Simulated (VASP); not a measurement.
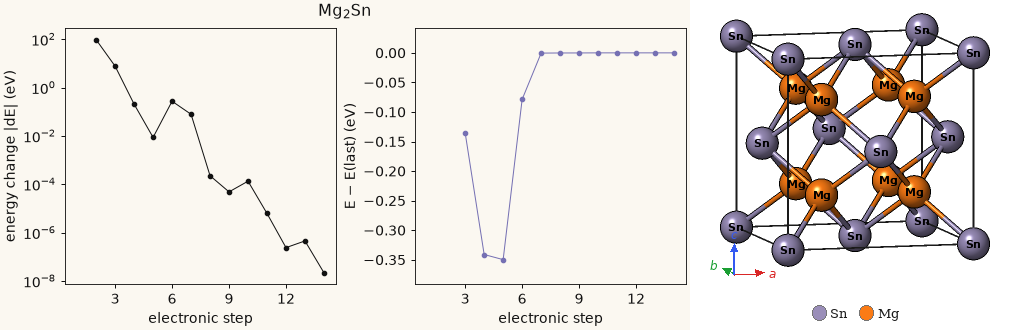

Beside the plot: the structure in its conventional cell.

Figure. Electronic steps of a calculation: energy change |dE|, free energy less its last value. The run: Mg$_{2}$Sn (Fm-3m, 3 atoms in the cell), by VASP, DFT, PBEsol, plane waves, PAW; cutoff 520 eV, 6×6×6 k-mesh, Fermi–Dirac smearing of 0.02 eV. The first two energies lie far off the scale and aren't drawn.

The run converged; it took 14 steps. The energy change falls unevenly and jumps up by a factor of two or more twice on the way down, most sharply at step 6 (by a factor of about 30). The jump at step 6 comes where the charge density, held fixed for the first 5 steps, starts to be updated. The energy change starts near 100 and ends near 2 × 10⁻⁸ eV.

The PBEsol single point behind this (3 atoms in its input) took 24 s of wall time on one MPI rank of Intel Xeon Platinum 8488C. The command was `mpirun -np 1 vasp_std`. The host was shared with other jobs, which can slow a run.
